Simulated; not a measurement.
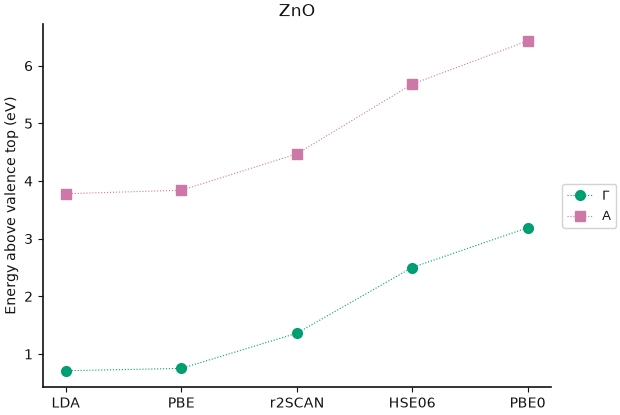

Lowest conduction level at each named k point, counted from the valence-band top at Γ, by several methods on one cell of NiAs-type ZnO, space group P6_3/mmc (No. 194), 4 atoms in the cell, relaxed with r2SCAN; a = 2.977 Å, c = 5.126 Å (hexagonal axes). All runs are without spin-orbit coupling and carry no moments. The cell is at 8 GPa in PBE.

Does HSE06 shift these levels rigidly from PBE?

Answer. The shifts are +1.75 eV at Γ and +1.84 eV at A, and at points that aren't plotted +1.85 eV (M), +1.97 eV (L), +2.20 eV (K) and +2.30 eV (H): over the named points that both runs hold, a spread of 0.55 eV on a mean of 1.99 eV, so one shift doesn't describe them.

How do the methods rank at Γ?

Answer. From low to high: LDA 0.71, PBE 0.75, r2SCAN 1.36, HSE06 2.50, PBE0 3.19 eV.

Do the methods agree on which of these conduction levels is lowest?

Answer. Yes: all put it at Γ.

| method | program | Γ (eV) | A (eV) |
| --- | --- | --- | --- |
| LDA | unnamed code | 0.71 | 3.78 |
| PBE | unnamed code | 0.75 | 3.84 |
| r2SCAN | unnamed code | 1.36 | 4.47 |
| HSE06 | unnamed code | 2.50 | 5.68 |
| PBE0 | unnamed code | 3.19 | 6.43 |

Settings. LDA: built-in PAW set, 12×12×6 k mesh, 420 eV cutoff, fixed occupations. PBE: built-in PAW set, 12×12×6 k mesh, 420 eV cutoff, Fermi-Dirac smearing of 0.02 eV. r2SCAN: built-in PAW set, 12×12×6 k mesh, 500 eV cutoff, fixed occupations. HSE06: built-in PAW set, 6×6×4 k mesh, 420 eV cutoff, fixed occupations. PBE0: built-in PAW set, 6×6×4 k mesh, 420 eV cutoff, fixed occupations.

These are five of the 7 methods that were run on this cell. The usual form of ZnO is wurtzite. LDA, r2SCAN, HSE06 and PBE0: the PAW data sets were made with another functional. LDA, GGA and most meta-GGA functionals understate gaps. HSE06 and PBE0: the k mesh is thin for exact exchange.

Wall times with 4 atoms in the input: LDA single point, 3.2 s; PBE band structure, 3.3 s; r2SCAN single point, 5.7 s; HSE06 single point, 56 s; PBE0 single point, 56 s. They ran on 2 threads of Arm Neoverse V1. Launch command: `dft run input.yaml --threads 2 --pin off --max-ram 2211MiB --backend cpu --events-out ev --progress --plain --runs-dir out`. Each time covers all that its run computed. The hosts were shared, so the times are rough. The program was a development build.
